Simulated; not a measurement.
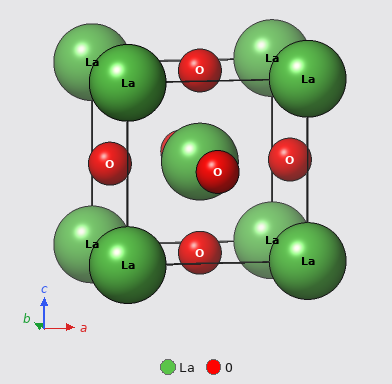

Drawn in the spheres-only manner and seen slightly off an axis. Lines trace the edges of the simulation cell.

The calculation's input:
```yaml
crystal:
  lattice:
    - [4.5800274998, 0.0, 0.0]
    - [0.0, 4.5800274998, 0.0]
    - [0.0, 0.0, 4.5800274998]
  atoms:
    - { symbol: La, position: [0.0, 0.0, 0.0] }
    - { symbol: La, position: [0.5, 0.5, 0.5] }
    - { symbol: O, position: [0.0, 0.5, 0.5] }
    - { symbol: O, position: [0.5, 0.0, 0.5] }
    - { symbol: O, position: [0.5, 0.5, 0.0] }
basis:
  ecutwfc: 420
kpoints:
  mp_grid: { grid: [8, 8, 8] }
  band_path:
    path:
      - [[0.0, 0.0, 0.0], [0.0, 0.5, 0.0], [0.5, 0.5, 0.0], [0.0, 0.0, 0.0], [0.5, 0.5, 0.5], [0.0, 0.5, 0.0]]
      - [[0.5, 0.5, 0.5], [0.5, 0.5, 0.0]]
    npoints: 14
hamiltonian:
  xc: pbe
scf:
  occupations: { method: gaussian, width: 0.02 }
  n_extra_bands: 12
output:
  forces: true
  stress: true
  eigenvalues: true
  populations: true
  dos: { projected: true, de: 0.02, nscf_kmesh: { grid: [12, 12, 12] } }
  bader: true
  write_density: true
  write_potential: true
  elf: true
  volumetric_format: npy
```
Run as:
```sh
dft run input.yaml --threads 1 --pin off --max-ram 2048MiB --backend cpu --events-out ev --progress --plain --runs-dir out
```

The numbers come from an electronic-structure code, DFT PBE, scalar-relativistic, plane waves, PAW, using a 420 eV plane-wave basis, an 8×8×8 mesh of k-points, Gaussian smearing of 0.02 eV, no spin polarisation.

Question: What are the atomic charges by Bader's partition?

Answer: La +1.98 to +2.05 e; O -1.34 e.

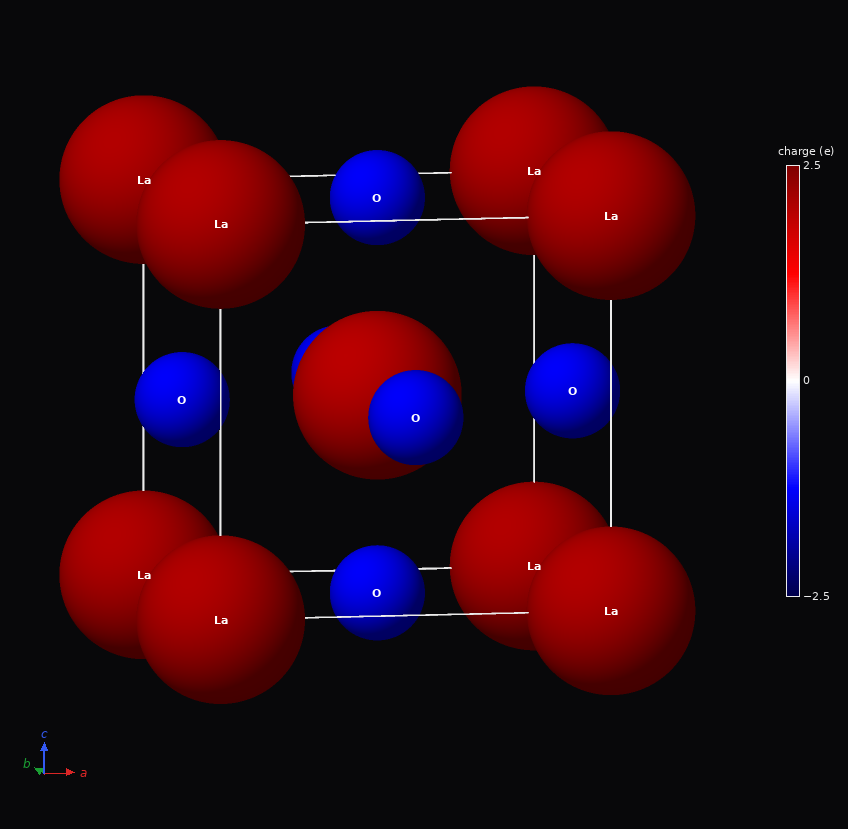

The atoms coloured by those charges.

Provenance: a random cell made by a generator, so it need not be a real form of the compound. Earlier steps of the study may have refined or changed the cell and positions. A calculation with the program used it as input.

The PBE single point behind this (5 atoms in its input) took 41 s (wall time) on one thread of Arm Neoverse V2, with a peak memory of 0.42 GiB. The host was shared, so the time is rough. The program was a development build.
